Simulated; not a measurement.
KBiS2, space group R-3m:H (No. 166), a = 4.115 Å, b = 4.115 Å, c = 22.175 Å, α = 90.00°, β = 90.00°, γ = 120.00°

```tsv
site	Wyckoff	x	y	z
K	3b	0.6667	0.3333	0.8333
Bi	3a	0.0000	0.0000	0.0000
S	6c	0.3333	0.6667	0.9295
```

Source: coordinates from a relaxation at fixed volume with DFT PBEsol, scalar-relativistic, plane waves, PAW.

> Describe the coordination of Bi.

BiS6: a slightly distorted octahedron (coordination number 6, S = 0.11; next best trigonal prism, S = 16.5). Bonds: 6 × Bi–S 2.84 Å. The next neighbour, not counted, lies at 4.11 Å.

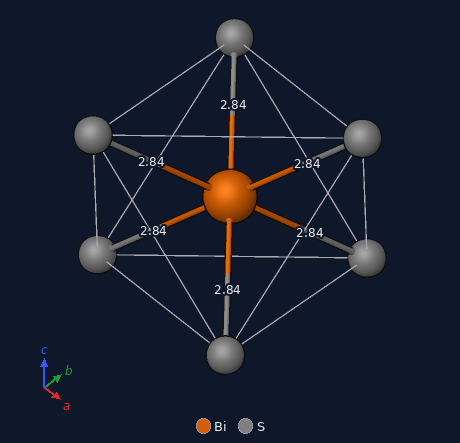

The polyhedron about Bi. Continuous shape measures are computed against ideal polyhedra (0 is ideal; above about 3 the distortion is strong).

The PBEsol fixed-volume relaxation behind this (4 atoms in its input) took 29 s of wall time on 4 threads of Arm Neoverse N1. The host was shared with other jobs. The program was a development build.
